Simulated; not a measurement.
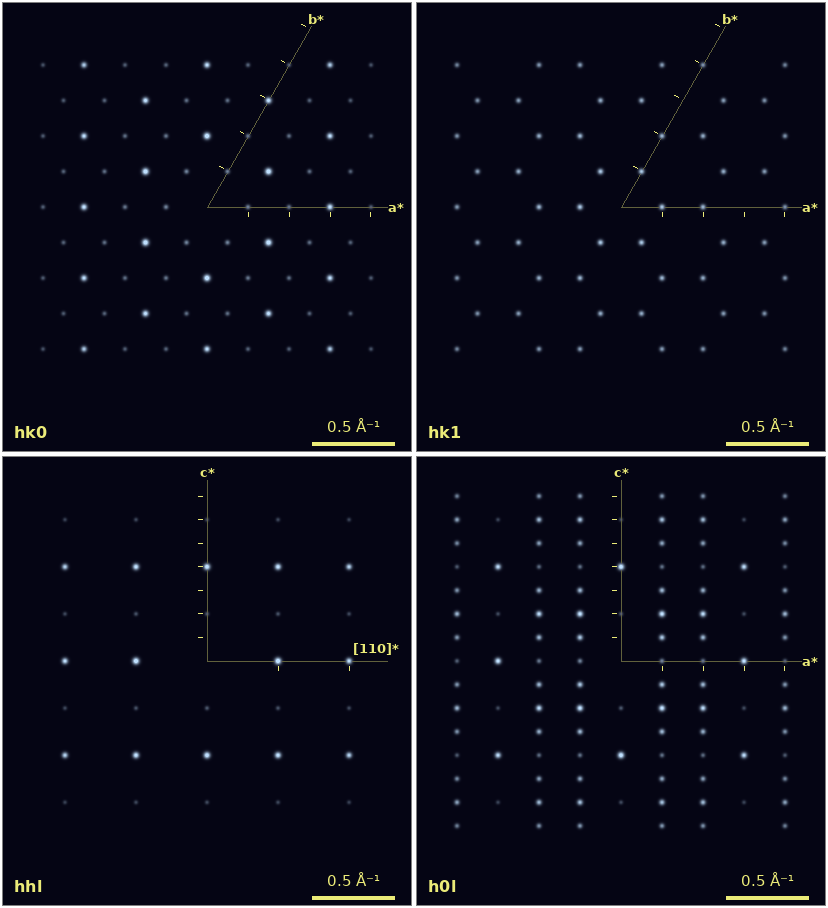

Four undistorted layers of reciprocal space, calculated for a single crystal (X-rays, kinematic |F|², B = 0.5 Å²). Tick marks count the reciprocal lattice steps of the conventional cell along each axis.

The compound is NdSb. Structure: the input geometry of an electronic-structure calculation (not necessarily at equilibrium); the starting structure was generated, so it need not be a known form of this composition.

Question: What cell do the layers give?

Answer: a* = 0.251, b* = 0.251, c* = 0.144 Å⁻¹, γ* = 60°; the cell is hexagonal with a = 4.60 Å, c = 6.93 Å (hexagonal axes).

Question: List the systematic absences.

Answer: Reflections are present only under these conditions. hkl: no condition; hk0: no condition; h0l: no condition; hhl: l = 2n; 00l: l = 2n. The lattice is primitive (P). Further gaps, such as 3 0 1, 0 3 1, 3 0 3, come from atoms on special positions, not from the group's general conditions.

Question: Which space groups fit?

Answer: The intensities have Laue symmetry 6/mmm (the hk0 layer shows 6mm, hk1 shows 6mm). With these conditions the candidates are P6_3mc (No. 186), P-62c (No. 190), P6_3/mmc (No. 194). Diffraction geometry alone does not choose among them; the structure has P6_3/mmc.

Time and hardware: the run behind this (4 atoms in its input, 3 SCF iterations) took 66 s (wall time) on 4 threads (processor not recorded). Launch command: `dft run input.yaml --threads 4 --pin off --max-ram 4096MiB --backend cpu --events-out ev --progress --plain --runs-dir out`. The program was a development build.
